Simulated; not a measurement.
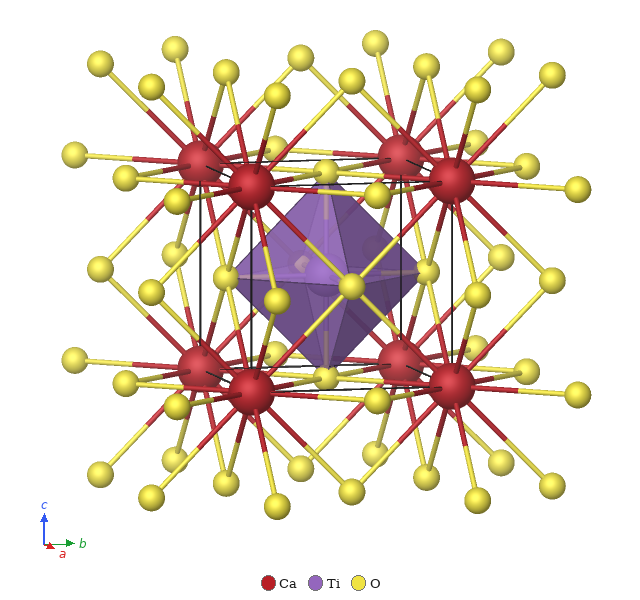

Polyhedral representation of a periodic structure, projected slightly off an axis. The wireframe shows the conventional unit cell. A few atoms beyond the faces are included.

CaTiO$_{3}$, cubic perovskite, space group Pm-3m (No. 221), a = 3.882 Å, b = 3.882 Å, c = 3.882 Å, α = 90.00°, β = 90.00°, γ = 90.00°. It goes back to a structure type known for this compound. Earlier steps of the study, as a rule a relaxation of our own, may have changed the cell and positions, so they can lie some per cent off the listed ones. It was run through an electronic-structure code as a DFT input.

This one geometry was computed with an electronic-structure code (DFT, plane waves, PAW) at six levels of theory: PBEsol, PBE with spin-orbit coupling, r2SCAN, PBE, LDA and HSE06.

> Which level gives the highest pressure at this volume, and what does that say about its equilibrium volume?

Highest: PBE with spin-orbit coupling (0.0 GPa) and PBE (0.0 GPa), which points to the largest equilibrium volume. Lowest, with the smallest volume: LDA (-11.0 GPa). Levels within 0.5 GPa of each other can't be told apart.

> How does the band gap change with the level of theory?

LDA: a gap of 1.78 eV on the k-mesh; PBEsol: a gap of 1.84 eV on the k-mesh; PBE with spin-orbit coupling: a gap of 1.88 eV on the k-mesh; PBE: a gap of 1.89 eV on the k-mesh; r2SCAN: a gap of 2.28 eV on the k-mesh; HSE06: a gap of 3.34 eV on the k-mesh.

> Collect the results in a table.

| level | cutoff (eV) | k-mesh of the run's cell | gap (eV) | pressure (GPa) |
| --- | --- | --- | --- | --- |
| PBEsol | 420 | 8×8×8 | 1.84 | -5.7 |
| PBE with spin-orbit coupling | 420 | 8×8×8 | 1.88 | 0.0 |
| r2SCAN | 500 | 8×8×8 | 2.28 | -4.3 |
| PBE | 420 | 8×8×8 | 1.89 | 0.0 |
| LDA | 420 | 8×8×8 | 1.78 | -11.0 |
| HSE06 | 420 | 4×4×4 | 3.34 | -5.7 |

Gaps are taken on the k-mesh, the band path or extra points of each run.

Wall time of the runs with 5 atoms in the input: PBE single point, 0.53 s; PBEsol single point, 0.89 s; LDA single point, 0.92 s; r2SCAN single point, 1.7 s; PBE single point with spin-orbit coupling, 5.2 s; HSE06 single point, 8.1 s. They ran on 4 threads of Intel Xeon 6975P-C (Granite Rapids). Launch command: `dft run input.yaml --threads 4 --pin off --max-ram 7168MiB --backend cpu --events-out ev --progress --plain --runs-dir out`. Each time covers all that its run computed. The hosts were shared, so the times are rough. The program was a development build.
